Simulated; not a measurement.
System: zincblende LuP, space group F-43m, 2 atoms in the primitive cell, relaxed with r2SCAN; unstrained, cubic a = 6.137 Å. All lengths are scaled by the strain listed; symmetry fixes the atoms. Points keep the names and reduced coordinates of the unstrained primitive cell. Method: PBE, built-in PAW set, no spin polarisation, no spin-orbit coupling, 8×8×8 k mesh, 420 eV cutoff, Fermi-Dirac smearing of 0.02 eV.

At 0 % the lowest conduction levels at the points plotted lie 1.68 eV (X), 1.84 eV (W), 1.97 eV (U) and 3.08 eV (Γ) above the valence top at X.

### How does each level move from 0 % to +5.93 %?

X rises by 0.19 eV, W rises by 0.17 eV, U rises by 0.13 eV and Γ falls by 0.66 eV. Straight lines through the points have slopes of +32 at X, +28 at W, +22 at U and −113 at Γ (meV for each 1 % of strain). The lowest is the one at X, over the whole range, so among these points the gap stays direct.

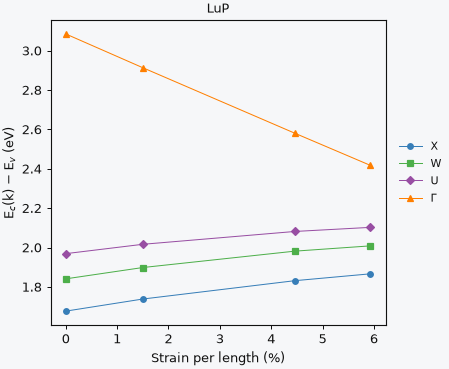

Lowest conduction level at each named k point, counted from the valence-band top at X. The names follow the standardised cell of this lattice; in reduced coordinates of the cell that was run, X is (−0.5, −0.5, 0), W is (−0.5, −0.25, 0.25) and U is (−0.375, −0.375, 0.25).

```csv
strain,X (eV),W (eV),U (eV),Γ (eV)
0 %,1.68,1.84,1.97,3.08
+1.5 %,1.74,1.90,2.02,2.91
+4.46 %,1.83,1.98,2.08,2.58
+5.93 %,1.87,2.01,2.10,2.42
```

Spin-orbit coupling is left out, which matters for Lu. LDA, GGA and most meta-GGA functionals understate gaps. Semilocal functionals put the filled 4f levels of Lu too high. The cell was built by a generator and needn't be a form met in nature.

Time and hardware: 4 timed runs behind this (PBE single point; inputs of 2 atoms) took 1.3 to 3.4 s of wall time each, on 2 to 4 threads of Arm Neoverse N1 (where recorded). Launch command of the longest: `dft run input.yaml --threads 4 --pin off --max-ram 3686MiB --backend cpu --events-out ev --progress --plain --runs-dir out`. Some hosts were shared, and the program was a development build.
